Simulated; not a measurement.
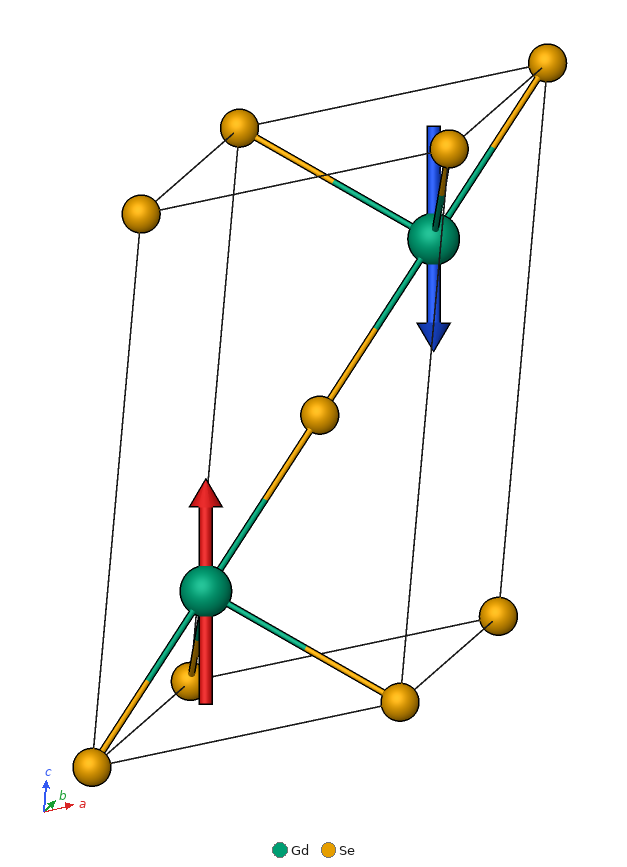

The image is a ball-and-stick drawing of a crystal, viewed slightly off an axis. The wireframe shows the cell (the run's own, in a reduced setting). Arrows are the site magnetic moments above 0.25 μB (those induced on non-metal atoms are left out); longer means larger, and red and blue are up and down (without spin-orbit coupling the axis itself is arbitrary).

This is the state reached for GdSe. All computed values are from the program, DFT r2SCAN, scalar-relativistic, plane waves, PAW. Settings: E_cut = 500 eV, k-points about 0.19 Å⁻¹ apart, Gaussian smearing of 0.05 eV, collinear spins.

### Classify the order and state the moments.

Antiferromagnetic (within this cell). Site moments: 1 Gd +7.1 μB and 1 Gd −7.1 μB. The net spin moment of the whole cell is 0.0 μB.

The cell started as a structure type known for this compound. It was relaxed at fixed volume with the program, DFT r2SCAN, scalar-relativistic, plane waves, PAW.

Run time: a run of the r2SCAN fixed-volume relaxation behind this (4 atoms in its input) took 66 s of wall time on 2 threads of Intel Xeon Platinum 8488C (Sapphire Rapids), with a peak memory of 1.1 GiB. The host was shared, so the time is rough. The program was a development build.
